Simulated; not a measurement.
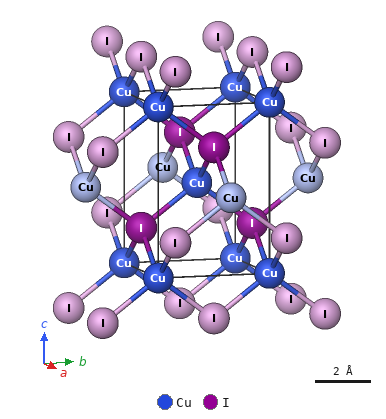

Drawn in the ball-and-stick manner and seen slightly off an axis. Atoms at the boundary of the conventional unit cell (the box) are drawn once for each face, edge or corner they touch. Neighbours across the faces are drawn wherever a bond reaches them, in fainter colours.

CuI, space group I-4m2 (No. 119), a = 4.260 Å, b = 4.260 Å, c = 6.325 Å, α = 90.00°, β = 90.00°, γ = 90.00°. The structure was taken from a structure type filled with these elements by a generator (whether the compound takes this form wasn't checked). The cell was then strained or its atoms displaced on purpose. A calculation with the program used it as input.

This one geometry was computed with an electronic-structure code (DFT, plane waves, PAW) at three levels of theory: HSE06, r2SCAN and PBE. It was relaxed with r2SCAN and then strained.

Question: How does the band gap change with the level of theory?

Answer: PBE: a gap of 1.02 eV, direct; r2SCAN: a gap of 1.50 eV, direct; HSE06: a gap of 2.54 eV, direct.

Question: Collect the results in a table.

Answer:
| level | cutoff (eV) | k-mesh of the run's cell | gap (eV) | pressure (GPa) |
| --- | --- | --- | --- | --- |
| HSE06 | 420 | 6×6×6 | 2.54 | -0.5 |
| r2SCAN | 500 | 8×8×8 | 1.50 | -1.9 |
| PBE | 420 | 8×8×8 | 1.02 | -0.8 |

Gaps are taken on the k-mesh or band path of each run.

Wall times with 2 atoms in the input: PBE single point, 2 s; r2SCAN single point, 5.3 s; HSE06 single point, 44 s. They ran on 4 threads of Arm Neoverse V2. Launch command: `dft run input.yaml --threads 4 --pin off --max-ram 4608MiB --backend cpu --events-out ev --progress --plain --runs-dir out`. The times give a sense of scale, and aren't a controlled comparison. The hosts were shared, and the program was a development build.
